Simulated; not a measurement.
System: BaO, space group Fm-3m (No. 225) (one of a set of cubic test structures, which need not be the stable phase).

Input of one of the runs behind the figure:
```
crystal:
  lattice:
    - [0.0, 2.77624104552, 2.77624104552]
    - [2.77624104552, 0.0, 2.77624104552]
    - [2.77624104552, 2.77624104552, 0.0]
  atoms:
    - { symbol: Ba, position: [0.0, 0.0, 0.0] }
    - { symbol: O, position: [0.5, 0.5, 0.5] }
kpoints:
  mp_grid: { grid: [4, 4, 4] }
hamiltonian:
  xc: hse06
  pseudopotentials: { kind: paw }
scf:
  occupations: { method: fermi_dirac, width: 0.05 }
  convergence: { dr2_threshold: "1e-10 eV" }
  exx: { energy_threshold: "2e-8 eV" }
output:
  forces: true
  stress: true
  eigenvalues: true
```

Launched with:
```bash
dft run input.yaml --threads 2
```

Method: equation of state of a cubic crystal from periodic Kohn-Sham density functional theory without spin, third-order Birch-Murnaghan fit to the free energies; pressure corrected for the finite basis (development build). Level: HSE06.

- structure type: rock salt
- atoms in cell: 2
- space group number: 225
- lattice centring: face-centred primitive
- k mesh: 4×4×4
- occupation method: Fermi–Dirac
- occupation width: 0.05 eV
- wave cutoff: 420 eV
- datasets: soft-1 PAW
- density tolerance: 1e-10 eV
- bands: 12
- density cutoff ratio: 4
- search for lower states: default
- exchange singularity: Wigner-Seitz

What does the calculation give for the energy above the lowest point and pressure against volume? The volume takes the values 20.09, 20.74, 21.40, 22.05, 22.71 Å³/atom.

A third-order Birch–Murnaghan fit gives V0 = 21.16 Å³/atom, B0 = 74.6 GPa and B′ = 4.2. The energy above the lowest point is 13.2 meV/atom at volume 20.09 Å³/atom and 22.7 meV/atom at 22.71 Å³/atom; the lowest computed point is at volume 21.40 Å³/atom (0.0 meV/atom), and no other minimum shows. The pressure falls from 4.392 GPa at volume 20.09 Å³/atom to −4.535 GPa at 22.71 Å³/atom, and changes sign near 21.17 Å³/atom.

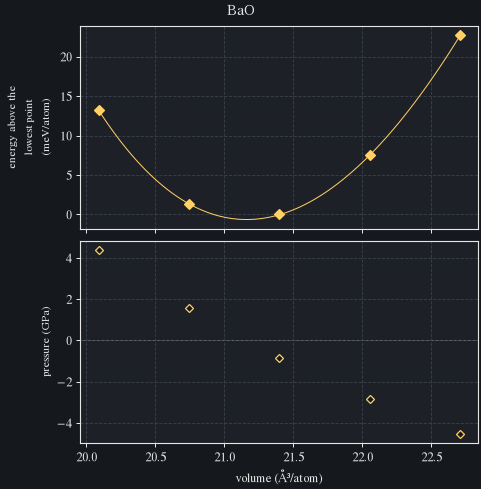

Note: modest k-mesh, values are not fully converged in k.
